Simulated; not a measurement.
Consider LaSi₃Pt.

```yaml
crystal:
  lattice:
    - [4.37879, 0.00000, 0.00000]
    - [0.00000, 4.37879, 0.00000]
    - [0.00000, 0.00000, 9.66940]
  atoms:
    - { symbol: La, position: [0.00000, 0.00000, 0.60195] }
    - { symbol: La, position: [0.50000, 0.50000, 0.10195] }
    - { symbol: Si, position: [0.00000, 0.50000, 0.36384] }
    - { symbol: Si, position: [0.50000, 0.00000, 0.86384] }
    - { symbol: Si, position: [0.50000, 0.00000, 0.36384] }
    - { symbol: Si, position: [0.00000, 0.50000, 0.86384] }
    - { symbol: Si, position: [0.00000, 0.00000, 0.99898] }
    - { symbol: Si, position: [0.50000, 0.50000, 0.49898] }
    - { symbol: Pt, position: [0.00000, 0.00000, 0.25149] }
    - { symbol: Pt, position: [0.50000, 0.50000, 0.75149] }
```

Space group I4mm; a generated structure, not necessarily the stable one; computed without spin polarisation.

Method: DFT PBE, scalar-relativistic, plane waves, PAW.

Question: What will maps of the valence pseudo-density and electron localisation function show?

Answer: Si–Pt (2.44 Å): ρ at the midpoint is about 0.58 e/Å³; the ELF peaks at about 0.80 in the valence shell of Si, 0.8 Å from its nucleus, and is about 0.45 at the midpoint.
La–Si (3.25 Å): ρ at the midpoint is about 0.14 e/Å³; the ELF peaks at about 0.60 in the valence shell of Si, 1.0 Å from its nucleus, and drops to about 0.10 between the two atoms.

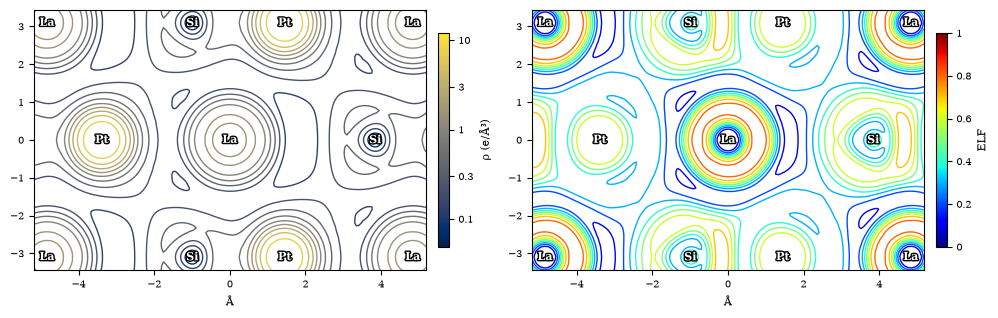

Computed valence pseudo-density and electron localisation function on the (110) plane of the conventional cell, in this order. 

The density is the valence pseudo-density of a PAW calculation; it isn't the true density close to the nuclei.

Cost: a run of the PBE cell relaxation behind this (5 atoms in its input) took 2.4 min of wall time on 2 threads of Arm Neoverse V2, with a peak memory of 0.64 GiB. Command: `dft run input.yaml --threads 2 --pin off --max-ram 5120MiB --backend cpu --events-out ev --progress --plain --runs-dir out`. The host was shared, and the program was a development build.
